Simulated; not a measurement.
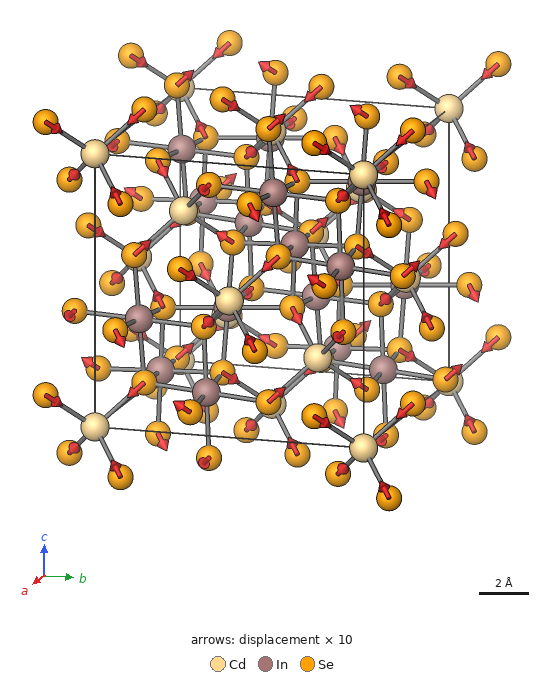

A relaxation of solid CdIn2Se4 (a generated structure, set up in Fd-3m). The starting structure is drawn; red arrows show the displacements, magnified 10 times.

Style: ball-and-stick. Shown: the conventional cell (4 times the calculation's cell), slightly off an axis. Lengths and directions refer to the drawn axes.

The start is a swapped structure.

Level of theory: DFT, PAW plane waves, r2SCAN. (plane-wave cutoff 500 eV; k-point mesh 4 × 4 × 4; occupations fermi dirac; smearing width 0.0161 eV; no spin polarisation; atoms relaxed in a fixed cell; force threshold 0.03 eV/Å; at most 60 steps)

Which element moves most?

Answer. Selenium: up to 0.100 Å, against 0.000 Å for cadmium.

What happened in the run?

Answer. The largest moves, 0.100 Å, are those of Se atoms. Cd and In stay in place. The lattice vectors keep their values. Some distances before and after: Cd–Se 2.780 → 2.680 Å, In–Se 2.723 → 2.774 Å. Among the angles between lasting bonds that change: Se–In–Se 97.2° → 94.6°, Se–In–Se 82.8° → 85.4°, In–Se–In 96.8° → 94.4°. The space group stays Fd-3m (No. 227). After 3 geometry steps the energy has fallen by 34.7 meV per atom. The largest force component goes from 0.71 to 0.0055 eV/Å.

Timing: the run behind this (14 atoms in its input) took 2.9 min of wall time on 2 threads of Arm Neoverse V2, with a peak memory of 2.1 GiB. The command was `dft run input.yaml --threads 2 --pin off --max-ram 3584MiB --backend cpu --events-out ev --progress --plain --runs-dir out`. The host was shared, so the time is rough. The program was a development build.
